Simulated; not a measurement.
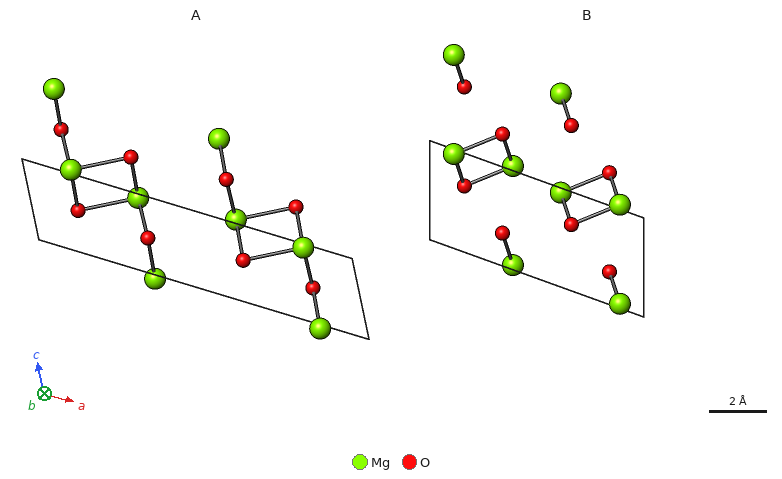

Two geometries of crystalline MgO (built on the InSe-12 type type), drawn at one scale. One is the start of a relaxation, the other its converged end. Style: ball-and-stick. Shown: the conventional cell (2 times the calculation's cell), repeated 1 × 1 × 2 with one cell outlined, along the b axis. Lengths and directions refer to the drawn axes.

All numbers below come from an electronic-structure code, DFT, PBEsol, plane waves, PAW. Settings: plane-wave cutoff 420 eV; k-point mesh 8 × 8 × 6; occupations fermi dirac; smearing width 0.03 eV; no spin polarisation; cell and atoms relaxed; force threshold 0.01 eV/Å; at most 120 steps.

> Which one is relaxed?

Structure A is the relaxed one. The energy falls by 1906 meV per atom in 25 accepted moves (31 points after the start). The largest force component goes from 4.6 to 0.00023 eV/Å. Pressure: 50.03 GPa at the start and 0.01 GPa at the end. The line search rejected the trial step at point 25 of the run, counted from 0. At 5 points the geometry stayed and the basis and grid were re-selected for the new cell (energy shift of 106 meV per atom at most each time). The largest moves relative to the cell, 0.42 Å, are those of Mg atoms. Largest moves by element: Mg 0.42 Å, O 0.32 Å. The drawn cell changes as follows: a 7.994 → 12.117 Å (+51.6 %), b 2.819 → 2.861 Å (+1.5 %), c 3.480 → 2.902 Å (−16.6 %), β 109.9° → 118.6°; the volume changes by +19.7 %. Near-neighbour distances that change, for instance: Mg–Mg 1.923 → 3.517 Å, Mg–O 2.772 → 2.038 Å, Mg–Mg 2.547 → 2.937 Å, Mg–O 1.846 → 2.156 Å. New bonds form: Mg–O (2.77 → 2.04 Å). Among the angles between lasting bonds that change: O–Mg–O 100.0° → 89.2°, Mg–O–Mg 100.0° → 89.2°. The space group (tolerance 0.01 Å) goes from C2/m (No. 12) to Cmcm (No. 63).

Time and hardware: the PBEsol relaxation behind this (4 atoms in its input) took 23 s on 2 threads of AMD EPYC 9B45 (Zen 5), with a peak memory of 0.46 GiB. Command: `dft run input.yaml --threads 2 --pin off --max-ram 2211MiB --backend cpu --events-out ev --progress --plain --runs-dir out`. The host was shared, so the time is rough. The program was a development build.
